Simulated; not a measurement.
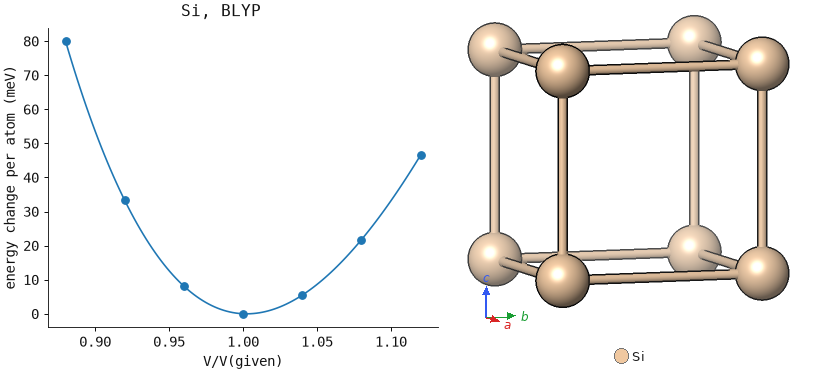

The figure shows the energy change per atom against V/V(given) for Si, space group Pm-3m (No. 221). The conventional cell is drawn beside the plot.

Structure:
```
CELL_PARAMETERS angstrom
2.58952 0.00000 0.00000
0.00000 2.58952 0.00000
0.00000 0.00000 2.58952
ATOMIC_POSITIONS crystal
Si 0.00000 0.00000 0.00000
```

Method: plane-wave DFT, scalar-relativistic PAW made under PBE with cores redone for the functional, no dispersion; the given relaxed cell is scaled uniformly, energy at zero smearing counts from the unscaled cell, pressure at the given Fermi-Dirac smearing is positive in compression. Level: BLYP, no spin polarisation.

```json
{"setting": "wave cutoff", "value": "420 eV"}
{"setting": "smearing width", "value": "0.1 eV"}
{"setting": "k mesh", "value": "14×14×14"}
```

V(given) is 17.36 Å³/atom.

This calculation gives: equilibrium volume 17.41 Å³/atom and bulk modulus 77.0 GPa.

Now the level changes from BLYP to PBEsol, each curve being scaled from that level's own relaxed cell. How do these quantities change?

The equilibrium volume falls from 17.41 to 15.89 Å³/atom (−8.7 %) and the bulk modulus rises from 77.0 to 109.4 GPa (+42 %).

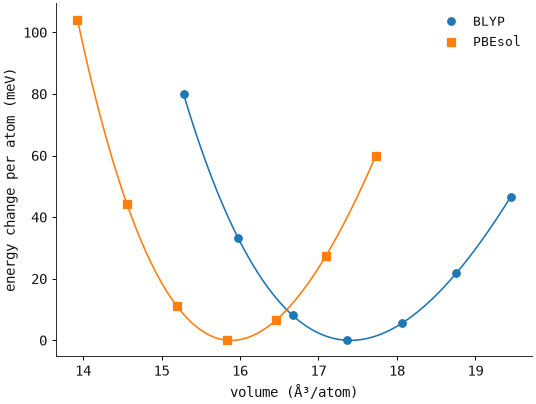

The two results together.

V0 and the bulk modulus come from third-order Birch–Murnaghan fits.

Wall-clock times: BLYP equation of state (7 runs), 0.49 to 0.72 s each; PBEsol equation of state (7 runs), 0.5 to 0.72 s each. They ran on 2 threads (processor not recorded). Each time covers all that its run computed. The program was a development build.
